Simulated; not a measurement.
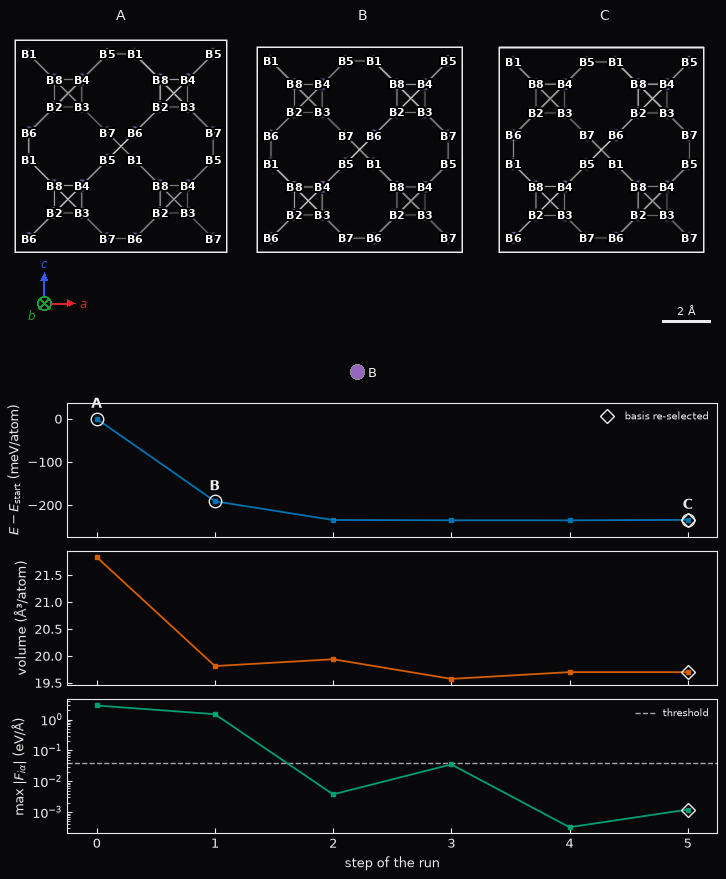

Frames of a relaxation of solid B (a generated structure, set up in Fd-3m) (coarse preliminary run), marked on the history of the run. Style: ball-and-stick. Shown: the conventional cell (4 times the calculation's cell), along the b axis. Lengths and directions refer to the drawn axes.

These are results of DFT PBE, scalar-relativistic, plane waves, PAW, not measurements. Settings: plane-wave cutoff 420 eV; k-point mesh 4 × 4 × 4; occupations gaussian; smearing width 0.1 eV; no spin polarisation; cell and atoms relaxed; force threshold 0.04 eV/Å; at most 70 steps.

Question: Describe the path.

Answer: The largest moves relative to the cell, 0.085 Å, are those of 8 atoms (B1, B2, B3, B4 and others). B8 goes along [−1 1 1]. Cell: a = b = c 8.874 → 8.575 Å (−3.4 %). Volume −9.8 %. Near-neighbour distances that change, for instance: B1–B8 1.857 → 1.624 Å, B1–B5 1.621 → 1.706 Å. The space group stays Fd-3m (No. 227). After 4 accepted moves (5 points after the start) the energy has fallen by 234 meV per atom. The largest force component goes from 2.9 to 0.0012 eV/Å. The pressure goes from 0.35 to −0.07 GPa. At 1 point the geometry stayed and the basis and grid were re-selected for the new cell (energy shift of 1.1 meV per atom at most each time). Energy changes below include the shifts from bases selected anew. From step 0 to 1: B atoms move most (0.05 Å), volume −9.3 %, energy −191 meV per atom. From step 1 to 5: B atoms move most (0.03 Å), volume −0.6 %, energy −43.1 meV per atom.

```json
{"step": "0", "E − E(0), meV/atom": "0.00", "largest force component, eV/Å": "2.8677", "pressure, GPa": "0.35", "volume, Å³/atom": "21.836", "note": ""}
{"step": "1", "E − E(0), meV/atom": "-190.70", "largest force component, eV/Å": "1.4954", "pressure, GPa": "1.76", "volume, Å³/atom": "19.814", "note": ""}
{"step": "2", "E − E(0), meV/atom": "-234.09", "largest force component, eV/Å": "0.0038", "pressure, GPa": "-0.80", "volume, Å³/atom": "19.940", "note": ""}
{"step": "3", "E − E(0), meV/atom": "-234.78", "largest force component, eV/Å": "0.0353", "pressure, GPa": "0.41", "volume, Å³/atom": "19.576", "note": ""}
{"step": "4", "E − E(0), meV/atom": "-234.88", "largest force component, eV/Å": "0.0003", "pressure, GPa": "0.01", "volume, Å³/atom": "19.701", "note": ""}
{"step": "5", "E − E(0), meV/atom": "-233.80", "largest force component, eV/Å": "0.0012", "pressure, GPa": "-0.07", "volume, Å³/atom": "19.701", "note": "same geometry, new basis"}
```

Time and hardware: the PBE cell relaxation behind this (8 atoms in its input) took 42 s (wall time) on one thread of Intel Xeon at 2.5 GHz (Skylake/Cascade Lake), with a peak memory of 0.41 GiB. Launch command: `dft run input.yaml --threads 1 --pin off --max-ram 2560MiB --backend cpu --events-out ev --progress --plain --runs-dir out`. The host was shared with other jobs. The program was a development build.
